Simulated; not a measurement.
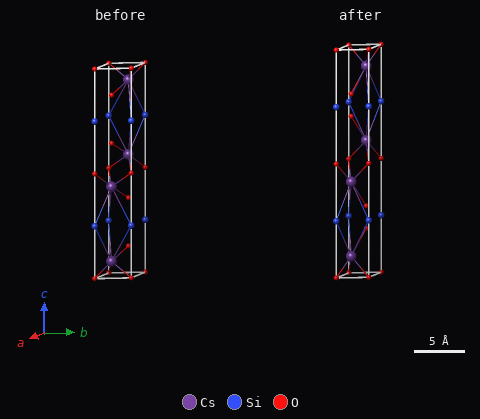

The structure of a crystal of Cs2SiO3 (built on the MAX phase (312) type) (coarse preliminary run) before (left) and after (right) a relaxation, at one scale.

A ball-and-stick model of the cell of the calculation, seen slightly off an axis.

Case: MAX phase (312) type (P6_3/mmc, No. 194).

Method: DFT PBE, scalar-relativistic, plane waves, PAW. Settings: plane-wave cutoff 420 eV; k-point mesh 6 × 6 × 1; occupations gaussian; smearing width 0.1 eV; collinear spin; cell and atoms relaxed; force threshold 0.04 eV/Å; at most 70 steps.

Summarise the run.

Answer. The largest moves relative to the cell, 1.52 Å, are those of O atoms. Largest moves by element: O 1.52 Å, Cs 0.34 Å. Si stays in place. The drawn cell changes as follows: a = b 3.699 → 3.288 Å (−11.1 %), c 21.327 → 23.191 Å (+8.7 %); the volume changes by −14.1 %. Some distances before and after: O–Si 3.252 → 2.217 Å, Cs–O 2.523 → 3.252 Å, Cs–Cs 3.699 → 3.288 Å, Cs–O 2.630 → 2.766 Å. Among the angles between lasting bonds that change: Cs–O–Cs 94.3° → 60.7°, Cs–O–Cs 90.6° → 107.1°, Cs–O–Cs 89.4° → 72.9°. The space group stays P6_3/mmc (No. 194). The energy falls by 1131 meV per atom in 14 accepted moves (17 points after the start). Largest force component: 2.4 eV/Å at the start, 0.012 eV/Å at the end. Pressure: 7.52 GPa at the start and 0.02 GPa at the end. The line search rejected the trial step at point 11 of the run, counted from 0. At 2 points the geometry stayed and the basis and grid were re-selected for the new cell (energy shift of 1.3 meV per atom at most each time). Cost: 8 min on 1 thread of Arm Neoverse V1 (shared host), peak memory 0.61 GiB.
